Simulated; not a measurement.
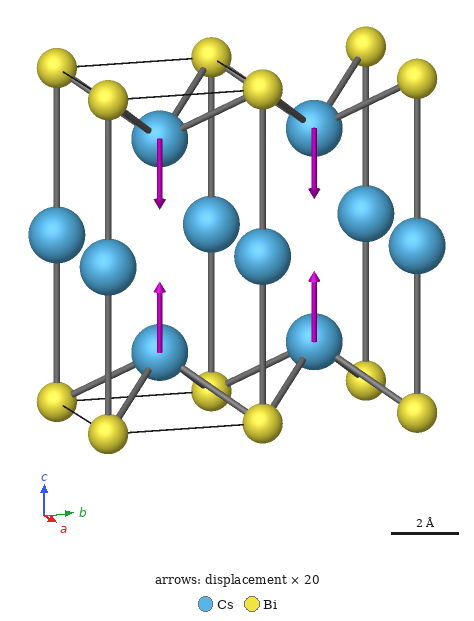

A relaxation of solid Cs3Bi (built on the Tb3Mg-123 type type). The starting structure is drawn; purple arrows show the displacements (the part carried along by the change of the cell is left out), magnified 20 times.

The picture is a ball-and-stick view of the cell of the calculation, repeated 1 × 2 × 1 with one cell outlined, seen slightly off an axis.

All numbers below come from an electronic-structure code, DFT, r2SCAN+rVV10, plane waves, PAW.

Input file:
```yaml
crystal:
  lattice:
    - [4.8920023752, 0.0, 0.0]
    - [0.0, 4.8920023752, 0.0]
    - [0.0, 0.0, 10.2589385694]
  atoms:
    - { symbol: Cs, position: [0.5, 0.5, 0.8197226097] }
    - { symbol: Cs, position: [0.0, 0.0, 0.5] }
    - { symbol: Cs, position: [0.5, 0.5, 0.1802773903] }
    - { symbol: Bi, position: [0.0, 0.0, 0.0] }
kpoints:
  mp_grid: { grid: [6, 6, 2] }
hamiltonian:
  xc: r2scan
  dispersion: rvv10
scf:
  occupations: { method: fermi_dirac, width: 0.03 }
relax:
  f_tol: 0.01
  cell: {}
  max_steps: 120
output:
  write_density: true
  write_potential: true
  elf: true
  volumetric_format: npy
```

Command:
```bash
dft run input.yaml --threads 2 --pin off --max-ram 29491MiB --backend cpu --events-out ev --progress --plain --runs-dir out
```

Atoms of which element are displaced furthest, and by how much?

Answer. Caesium: up to 0.11 Å, against 0.00 Å for bismuth.

What happened in the run?

Answer. The largest moves relative to the cell, 0.11 Å, are those of Cs1 and Cs3. Cs3 goes along +c. Bi stays in place. Cell: a = b 4.892 → 5.059 Å (+3.4 %), c 10.259 → 9.401 Å (−8.4 %). Volume −2.0 %. Near-neighbour distances that change, for instance: Cs2–Bi4 5.129 → 4.701 Å, Cs1–Cs3 3.699 → 3.608 Å, Cs1–Bi4 3.923 → 4.006 Å. Bond angles that change, for instance: Bi4–Cs3–Bi4 123.7° → 126.5°. The space group stays P4/mmm (No. 123). Over 6 accepted moves (7 points after the start) the energy falls by 29.0 meV per cell of the calculation. Largest force component: 0.05 eV/Å at the start, under 0.0001 eV/Å at the end. The pressure goes from 0.21 to 0.00 GPa. The SCF was repeated once at an unchanged geometry on a basis and grid sized afresh for the cell, which shifted the energy by 0.1 meV per cell of the calculation at most. Cost: 2.2 min on 2 threads of AMD EPYC 7R13 Processor (Zen 3), with other jobs on the host, peak memory 1.5 GiB.
